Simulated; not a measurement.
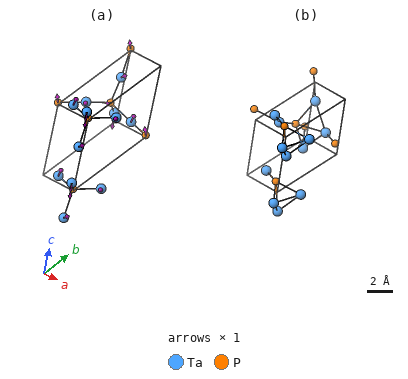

The structure of solid Ta2P (built on the beta-cristobalite_227 type) (coarse preliminary run) before (left) and after (right) a relaxation, at one scale. The purple arrows give the displacements (the part carried along by the change of the cell is left out), at their true length.

A ball-and-stick model of the cell of the calculation, reduced to other axes, seen slightly off an axis. Lengths and directions refer to the drawn axes.

Theory: DFT PBE, scalar-relativistic, plane waves, PAW. Settings: plane-wave cutoff 420 eV; k-point mesh 4 × 4 × 4; occupations gaussian; smearing width 0.1 eV; no spin polarisation; cell and atoms relaxed; force threshold 0.015 eV/Å; at most 120 steps.

What changed between the two?

Answer. The run was cut off at its time limit before it had confirmed the relaxation, so the last structure need not be the relaxed one. The energy falls by 2477 meV per atom in 14 geometry steps. The largest force component goes from 9.7 to 0.86 eV/Å. The pressure goes from 5.70 to −3.21 GPa. The largest move relative to the cell is that of a Ta atom, 1.38 Å along [2 −1 −3]. Largest moves by element: Ta 1.38 Å, P 0.83 Å. The drawn cell changes as follows: a 7.335 → 6.307 Å (−14.0 %), b 7.447 → 5.796 Å (−22.2 %), c 7.472 → 5.832 Å (−22.0 %), α 61.1° → 66.0°, β 60.6° → 64.0°, γ 89.3° → 86.4°; the volume changes by −41.8 %. Some distances before and after: Ta–Ta 6.268 → 2.819 Å, Ta–Ta 3.916 → 2.634 Å, Ta–Ta 3.886 → 2.718 Å, Ta–Ta 3.882 → 2.736 Å. New bonds form: Ta–Ta (3.47 → 2.68 Å), Ta–Ta (3.88 → 2.74 Å), Ta–Ta (3.89 → 2.72 Å), Ta–Ta (3.90 → 2.77 Å). Among the angles between lasting bonds that change: P–Ta–P 163.2° → 81.8°, P–Ta–P 178.7° → 117.9°, P–Ta–P 162.9° → 103.6°. The space group stays P1 (No. 1).

The PBE cell relaxation behind this (6 atoms in its input) was stopped at its time limit after 12 min of wall time on one thread of Arm Neoverse V1, with a peak memory of 0.74 GiB. Launch command: `dft run input.yaml --threads 1 --pin off --max-ram 2560MiB --backend cpu --events-out ev --progress --plain --runs-dir out`. The host was shared, and the program was a development build.
